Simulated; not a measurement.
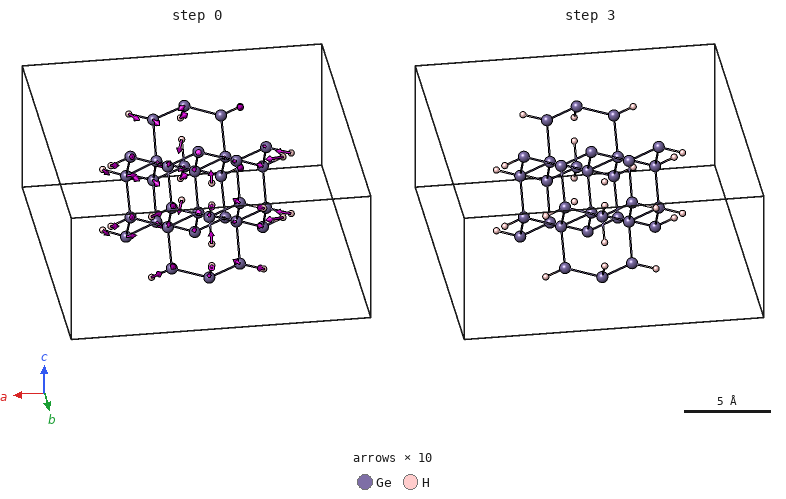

The structure of a wire of composition Ge16H12 before (left) and after (right) a relaxation, at one scale. The purple arrows give the displacements, 10 times their true length.

The picture is a ball-and-stick view of the 2 repeat of the cell, with the vacuum cut short, seen from a free direction.

Theory: DFT, PBEsol, PAW, plane waves.

Input file:
```yaml
crystal:
  lattice:
    - [15.414928, -15.414928, 0.000000]
    - [0.000000, 0.000000, 21.800000]
    - [-2.837796, -2.837796, 0.000000]
  atoms:
    - { symbol: Ge, position: [0.315889, 0.468178, 0.242165] }
    - { symbol: Ge, position: [0.685108, 0.468113, 0.248098] }
    - { symbol: Ge, position: [0.497827, 0.272992, 0.752366] }
    - { symbol: Ge, position: [0.500212, 0.534296, 0.757438] }
    - { symbol: Ge, position: [0.499449, 0.467543, 0.241445] }
    - { symbol: Ge, position: [0.500170, 0.726762, 0.245466] }
    - { symbol: Ge, position: [0.316727, 0.532403, 0.746922] }
    - { symbol: Ge, position: [0.683376, 0.533151, 0.755599] }
    - { symbol: Ge, position: [0.591621, 0.336000, 0.751655] }
    - { symbol: Ge, position: [0.592447, 0.598599, 0.745036] }
    - { symbol: Ge, position: [0.593230, 0.401665, 0.259022] }
    - { symbol: Ge, position: [0.591629, 0.663015, 0.250060] }
    - { symbol: Ge, position: [0.408951, 0.339052, 0.747702] }
    - { symbol: Ge, position: [0.406962, 0.597522, 0.752189] }
    - { symbol: Ge, position: [0.407060, 0.402856, 0.251193] }
    - { symbol: Ge, position: [0.407823, 0.662849, 0.246558] }
    - { symbol: H, position: [0.254744, 0.424620, 0.244458] }
    - { symbol: H, position: [0.741743, 0.426085, 0.259479] }
    - { symbol: H, position: [0.501836, 0.230108, 0.431781] }
    - { symbol: H, position: [0.498344, 0.229622, 0.071533] }
    - { symbol: H, position: [0.500299, 0.770303, 0.928826] }
    - { symbol: H, position: [0.500128, 0.770115, 0.569072] }
    - { symbol: H, position: [0.255569, 0.574132, 0.745432] }
    - { symbol: H, position: [0.742358, 0.574274, 0.754637] }
    - { symbol: H, position: [0.651232, 0.295284, 0.752610] }
    - { symbol: H, position: [0.652354, 0.703938, 0.251062] }
    - { symbol: H, position: [0.350533, 0.295497, 0.742029] }
    - { symbol: H, position: [0.349953, 0.704831, 0.256381] }
kpoints:
  mp_grid: { grid: [1, 1, 8] }
hamiltonian:
  xc: pbesol
scf:
  occupations: { method: fermi_dirac, width: 0.01 }
relax:
  f_tol: 0.03
  max_steps: 80
  escape_saddle: false
  adjacent_minimum: "off"
output:
  forces: true
  eigenvalues: true
  populations: true
```

Run as
```bash
dft run in.yaml --threads 8 --pin off --max-ram 118750MiB --runs-dir r --events-out ev --progress --plain --backend cuda --devices 0, --max-vram 170GiB
```

Summarise the run.

The largest move relative to the structure's centre is that of H17, 0.13 Å. Largest moves by element: H 0.13 Å, Ge 0.08 Å. The cell stays as it was. Near-neighbour distances that change, for instance: Ge1–H17 1.637 → 1.552 Å, Ge4–Ge5 2.531 → 2.452 Å, Ge6–H22 1.606 → 1.536 Å, Ge7–H23 1.614 → 1.552 Å. Among the angles between lasting bonds that change: Ge9–Ge3–H19 106.3° → 110.5°, Ge8–Ge2–H18 112.6° → 109.3°, Ge3–Ge13–H27 106.7° → 109.7°. The energy falls by 0.310 eV per cell of the calculation in 3 geometry steps. Largest force component: 0.69 eV/Å at the start, 0.0076 eV/Å at the end. Cost: 3.6 s on 1 × NVIDIA GB200 with 8 threads of Arm Neoverse-V2, peak memory 2.2 GiB.
